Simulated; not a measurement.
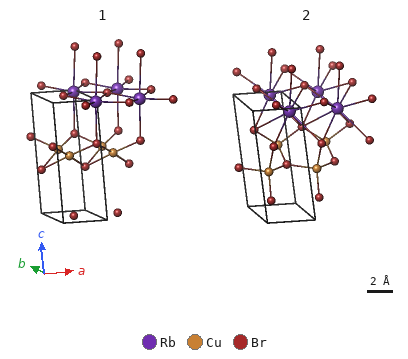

Two geometries of solid RbCu2Br3 (built on the LaAl2Cu3-65 type type), drawn at one scale. One is the start of a relaxation, the other its converged end. A ball-and-stick model of the cell of the calculation, reduced to other axes, repeated 2 × 1 × 1 with one cell outlined, seen slightly off an axis. Lengths and directions refer to the drawn axes.

Method: DFT, PBEsol, plane waves, PAW. Settings: plane-wave cutoff 420 eV; k-point mesh 4 × 4 × 4; occupations fermi dirac; smearing width 0.05 eV; no spin polarisation; cell and atoms relaxed; force threshold 0.01 eV/Å; at most 120 steps.

Which one is relaxed?

Structure 2 is the relaxed one. Case: shaken. Over 32 accepted moves (38 points after the start) the energy falls by 1.414 eV per cell of the calculation. The largest force component goes from 0.34 to 0.0025 eV/Å. Pressure: 0.02 GPa at the start and 0.00 GPa at the end. The line search rejected the trial steps at points 5, 11, 23, 31, 35 of the run, counted from 0. The SCF was repeated once at an unchanged geometry on a basis and grid sized afresh for the cell, which shifted the energy by 2.1 meV per cell of the calculation at most. A Br atom moves most relative to the cell: 1.61 Å roughly along [3 −3 1]. By element the largest moves are Br 1.61 Å, Cu 1.46 Å, Rb 0.96 Å. The volume changes by −16.5 %, with a 3.821 → 4.177 Å (+9.3 %), b 5.118 → 4.567 Å (−10.8 %), c 9.845 → 9.347 Å (−5.1 %), α 75.9° → 61.0°, β 89.7° → 90.0°, γ 89.7° → 90.0°. Among the contacts that change: Br–Rb 7.278 → 3.840 Å, Br–Cu 4.904 → 2.359 Å, Br–Rb 6.277 → 3.836 Å, Br–Cu 2.519 → 4.886 Å. New bonds form, among them: Br–Cu (4.50 → 2.58 Å), Br–Cu (4.90 → 2.36 Å), Br–Rb (5.09 → 3.74 Å), Br–Rb (6.28 → 3.84 Å). Bonds break, among them: Br–Cu (2.52 → 4.89 Å), Br–Cu (2.70 → 4.82 Å). Bond angles that change, for instance: Br–Cu–Br 176.6° → 99.1°, Br–Rb–Br 93.2° → 168.5°, Cu–Br–Cu 132.3° → 60.4°. The space group (tolerance 0.01 Å) goes from P1 (No. 1) to Pm (No. 6).

Cost: the PBEsol relaxation behind this (6 atoms in its input) took 9.9 min on 2 threads of Arm Neoverse V1, with a peak memory of 0.65 GiB. Launch command: `dft run input.yaml --threads 2 --pin off --max-ram 2211MiB --backend cpu --events-out ev --progress --plain --runs-dir out`. The host was shared with other jobs. The program was a development build.
